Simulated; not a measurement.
System: MgSe, space group P6_3mc (No. 186), 8 atoms in the cell, relaxed with r2SCAN.

```cif
data_structure
_symmetry_space_group_name_H-M 'P 1'
_symmetry_Int_Tables_number 1
_cell_length_a 4.2136
_cell_length_b 4.2136
_cell_length_c 13.6829
_cell_angle_alpha 90.000
_cell_angle_beta 90.000
_cell_angle_gamma 120.000
_cell_volume 210.39
loop_
_atom_site_label
_atom_site_type_symbol
_atom_site_fract_x
_atom_site_fract_y
_atom_site_fract_z
_atom_site_occupancy
Mg1 Mg 0.00000 0.00000 0.99919 1
Mg2 Mg 0.33333 0.66667 0.24992 1
Mg3 Mg 0.00000 0.00000 0.49919 1
Mg4 Mg 0.66667 0.33333 0.74992 1
Se1 Se 0.00000 0.00000 0.18776 1
Se2 Se 0.33333 0.66667 0.43813 1
Se3 Se 0.00000 0.00000 0.68776 1
Se4 Se 0.66667 0.33333 0.93813 1
```

Method: PBE, built-in PAW set, no spin polarisation, no spin-orbit coupling, 12×12×2 k mesh, 420 eV cutoff, Fermi-Dirac smearing of 0.02 eV.

What will the density of states look like?

There is a gap; over the k points computed it is 2.65 eV (direct to within 0.02 eV). Within the window shown, the tallest peak of the filled states lies 0.7 eV under the valence-band top, at about 12 states per eV and cell.

Spin-orbit coupling is left out, which matters for Se. LDA, GGA and most meta-GGA functionals understate gaps. The usual form of MgSe is rocksalt.

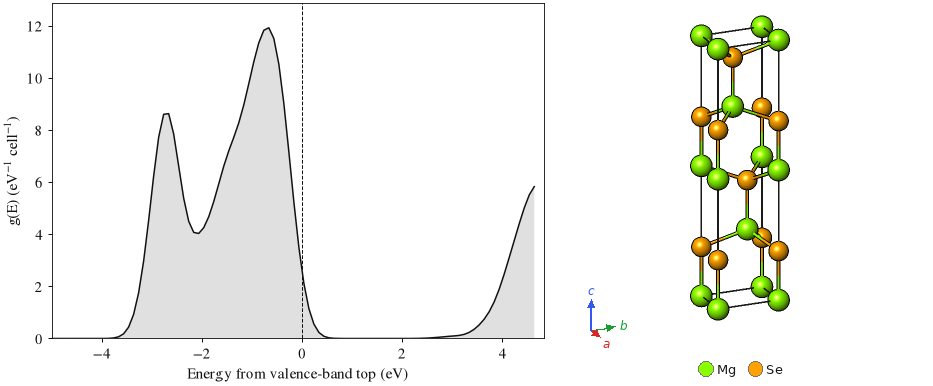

Density of states, beside the structure. Energies are counted from the top of the valence band. The DOS curve is built from the levels of the k mesh with Gaussians 0.55 eV wide, which also blur the band edges; ripples of that width can come from the mesh.

Cost: the PBE band structure behind this (8 atoms in its input) took 28 s (wall time) on 2 threads of AMD EPYC 7R13 (Zen 3). The command was `dft run input.yaml --threads 2 --pin off --max-ram 20275MiB --backend cpu --events-out ev --progress --plain --runs-dir out`. The host was shared with other jobs. The program was a development build.
